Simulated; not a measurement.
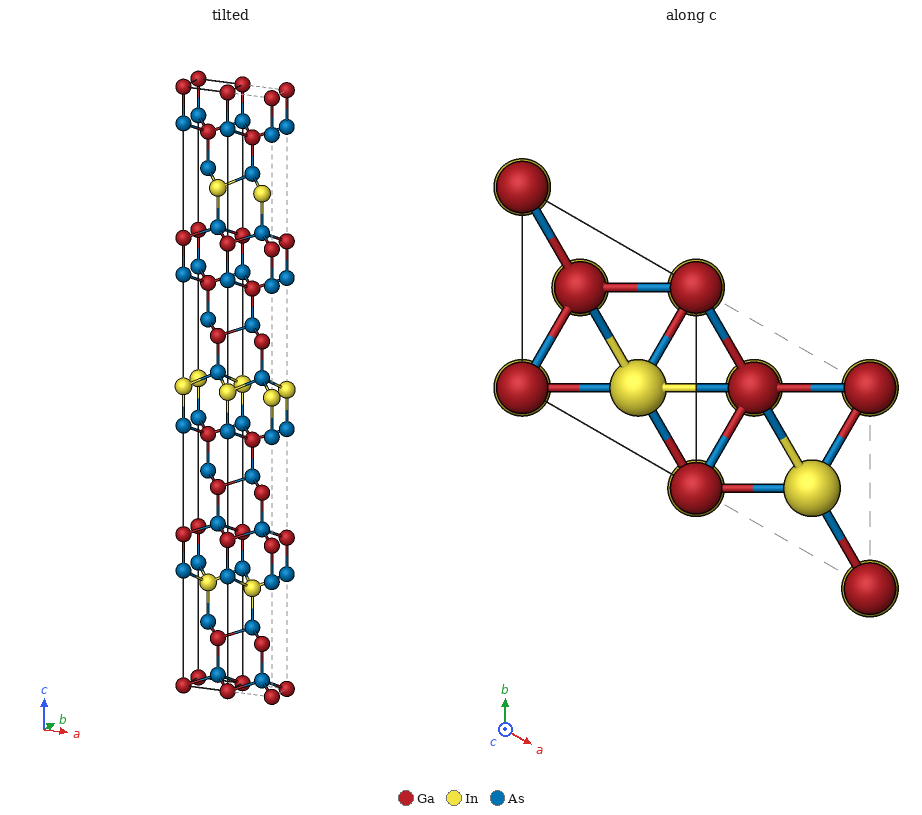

An orthographic ball-and-stick view of the structure, slightly off an axis and along the c axis. 2×1×1 cells are drawn; the solid outline is the conventional unit cell.

InGa3As4, space group R3m (No. 160), a = 4.09 Å, b = 4.09 Å, c = 40.14 Å, α = 90.00°, β = 90.00°, γ = 120.00°.

Run with difference of finished runs, DFT, HSE06, plane waves, PAW and these settings: wavefunction cutoff 420 eV.

What is the electronic character?

Answer. A semiconductor at this level, with a gap of 0.77 eV.

Starting structure: a structure type filled with these elements by a generator (whether the compound takes this form wasn't checked). Earlier steps of the study may have refined or changed the cell and positions. The program was used for an electronic-structure calculation on it.
